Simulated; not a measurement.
System: wurtzite GaP, space group P6_3mc (No. 186), 4 atoms in the cell, relaxed with r2SCAN; unstrained, a = 3.842 Å, c = 6.337 Å (hexagonal axes). The cell is sheared in the xy plane (engineering strain), and the atoms are relaxed again with r2SCAN. Points keep the names of the unstrained cell; those that the strain makes unlike carry their reduced coordinates. Computed with an electronic-structure code: PBE, built-in PAW set, no spin polarisation, no spin-orbit coupling, 12×12×4 k mesh, 420 eV cutoff, Fermi-Dirac smearing of 0.02 eV.

At 0 % the lowest conduction levels at the points plotted lie 1.37 eV (Γ), 1.53 eV (M (½ ½ 0)), 1.53 eV (M (0 ½ 0)) and 1.53 eV (M (½ 0 0)) above the valence top at Γ.

Question: How does each level move from −1.5 % to +5.8 %?

Answer: Γ goes from 1.32 through a maximum of 1.37 eV near 0 % to 1.12 eV, M (½ ½ 0) falls by 0.64 eV, M (0 ½ 0) goes from 1.48 through a maximum of 1.53 eV near 0 % to 1.35 eV and M (½ 0 0) rises by 0.39 eV. Unstrained, the M points are equivalent. At +5.8 % the lowest conduction level is 0.95 eV at M (½ ½ 0), 1.35 eV at M (0 ½ 0) and 1.77 eV at M (½ 0 0) above the valence top, a splitting of 0.82 eV, or 142 meV for each 1 % of strain on average.

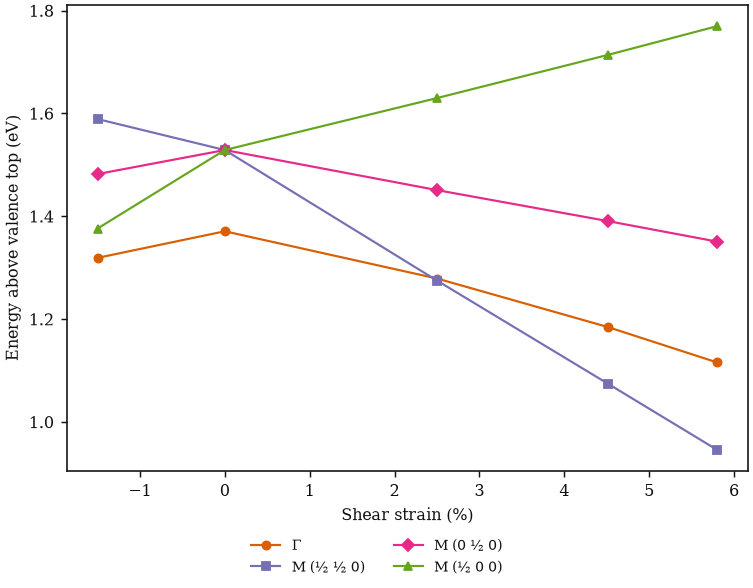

Lowest conduction level at each named k point, counted from the valence-band top at Γ.

| strain | Γ (eV) | M (½ ½ 0) (eV) | M (0 ½ 0) (eV) | M (½ 0 0) (eV) |
| --- | --- | --- | --- | --- |
| −1.5 % | 1.32 | 1.59 | 1.48 | 1.38 |
| 0 % | 1.37 | 1.53 | 1.53 | 1.53 |
| +2.5 % | 1.28 | 1.27 | 1.45 | 1.63 |
| +4.51 % | 1.18 | 1.07 | 1.39 | 1.71 |
| +5.8 % | 1.12 | 0.95 | 1.35 | 1.77 |

The strain splits the twofold valence top at Γ, and levels count from its highest part. LDA, GGA and most meta-GGA functionals understate gaps. The usual form of GaP is zincblende.

Cost: 5 timed runs behind this (PBE single point; inputs of 4 atoms) took 5 to 25 s of wall time each (median 14 s), on 2 to 4 threads of Intel Xeon Platinum 8375C (Ice Lake) or Intel Xeon at 2.7 GHz (where recorded). Launch command of the longest: `dft run input.yaml --threads 2 --pin off --max-ram 2211MiB --backend cpu --events-out ev --progress --plain --runs-dir out`. Some hosts were shared with other jobs. The program was a development build.
